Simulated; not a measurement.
# MnS: what the fields show

Input file:

```
crystal:
  lattice:
    - [3.60399524, 0.0, 0.0]
    - [-1.80199762, 3.121151433, 0.0]
    - [0.0, 0.0, 5.8834477936]
  atoms:
    - { symbol: Mn, position: [0.0, 0.0, 0.0], spin: 4.42 }
    - { symbol: S, position: [0.3333333333, 0.6666666667, 0.25], spin: 0.14 }
    - { symbol: Mn, position: [0.0, 0.0, 0.5], spin: 4.42 }
    - { symbol: S, position: [0.6666666667, 0.3333333333, 0.75], spin: 0.14 }
basis:
  ecutwfc: 420
kpoints:
  mp_grid: { grid: [12, 12, 6] }
hamiltonian:
  xc: pbe
scf:
  occupations: { method: gaussian, width: 0.1 }
output:
  forces: true
  stress: true
  eigenvalues: true
  populations: true
  write_density: true
  write_potential: true
  elf: true
  volumetric_format: npy
magnetization:
  spin_polarized: true
relax:
  adjacent_minimum: "off"
  f_tol: 0.01
  max_steps: 45
  cell: { stress_tol: 0.05 }
```

Run with:

```sh
dft run input.yaml --threads 2 --pin off --max-ram 4096MiB --backend cpu --events-out ev --progress --plain --runs-dir out
```

Below, planes, directions and counts refer to the conventional cell (a = 3.61 Å, b = 3.61 Å, c = 5.75 Å, α = 90.00°, β = 90.00°, γ = 120.00°).

The fields are those of the relaxed geometry.

Space group P6₃/mmc; a generated structure, not necessarily the stable one; the SCF solution may not be the lowest one; the program warned that another magnetic order may lie lower; spin-polarised.

All numbers below come from DFT PBE, scalar-relativistic, plane waves, PAW.

In a PAW calculation such maps are meaningful between the atoms, not at the nuclei.

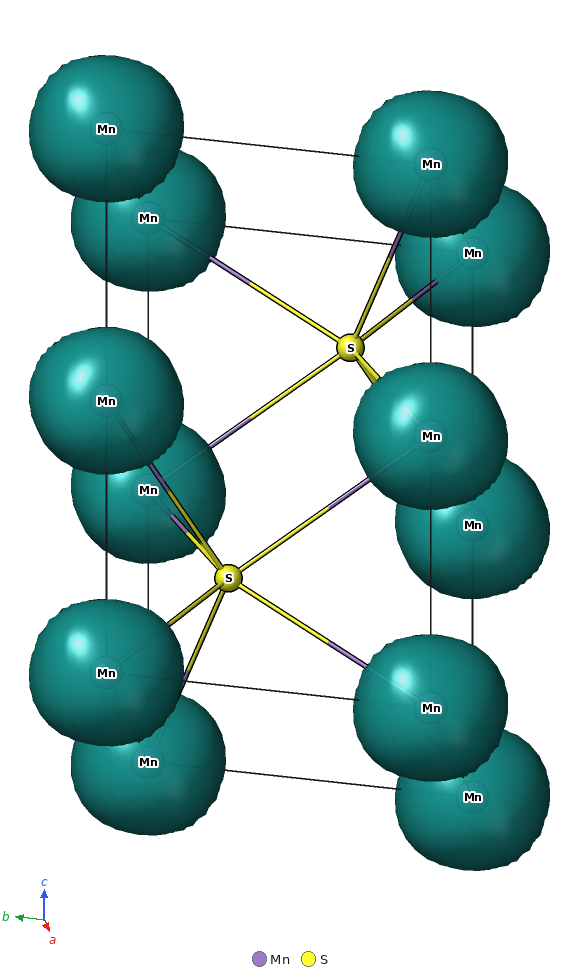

Figure 1. Isosurface of the magnetisation density (up minus down) at +0.4 e/Å³ (teal), seen at an oblique angle. Sticks mark near contacts.

Q: Where is the spin, and how is it ordered?

A: The largest spin moments sit on Mn: +3.7 μB (×2) in one cell of 4 atoms, with smaller moments on S (up to +0.09 μB): parallel main moments (a ferromagnetic arrangement) in this solution. The cell of the calculation (4 atoms) carries 8.3 μB of net spin moment.

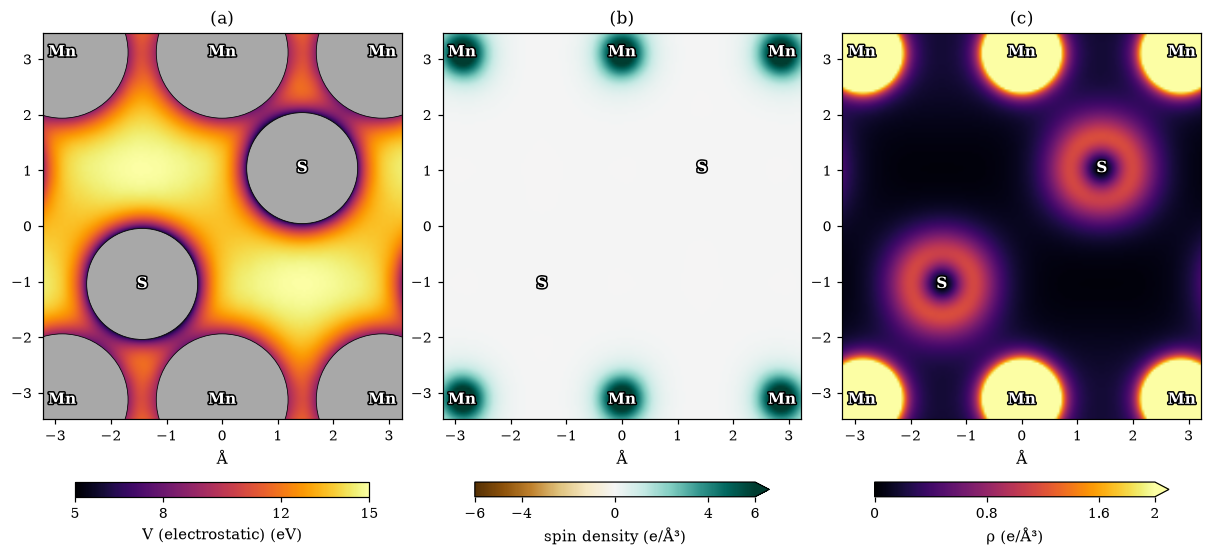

Figure 2. (a) electrostatic potential (local pseudopotential plus Hartree) felt by an electron; (b) spin density (up minus down); (c) valence pseudo-density on the (110) plane of the conventional cell. Grey discs cover the atomic cores in the potential map.

Q: Interpret the plot.

A: The plane passes through Mn and S nuclei.
Mn–S (2.53 Å): ρ is about 0.36 e/Å³ halfway.
Between the atoms the lowest density in this plane is 0.04 e/Å³.

Outside the cores the potential energy rises away from the atoms and is highest about 2.1 Å from the nearest atoms; its zero is arbitrary.

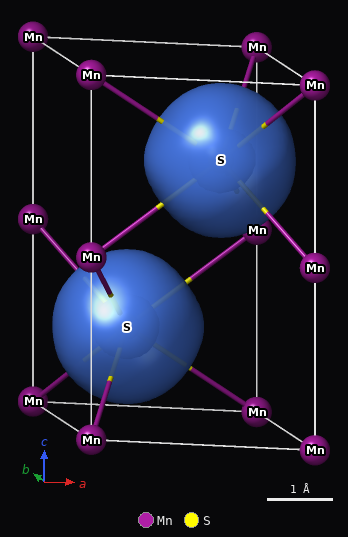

Figure 3. Isosurface of the electron localisation function at 0.65 (blue), seen slightly off an axis. Only the valence region is drawn (cores and ρ < 0.01 e/Å³ removed). Sticks mark near contacts.

Q: What do the ELF domains correspond to?

A: At this value the surface marks out two regions wrapped around S (the valence shell of each), counted in one cell of 4 atoms. Any copies at cell faces, edges or corners count once.


Mn–S (2.53 Å): the ELF peaks at about 0.85 in the valence shell of S, 0.8 Å from its nucleus, and is about 0.40 at the midpoint.

Time and hardware: the PBE cell relaxation behind this (4 atoms in its input) took 29 s of wall time on 2 threads of Intel Xeon 6975P-C (Granite Rapids), with a peak memory of 0.65 GiB. The host was shared, so the time is rough. The program was a development build.
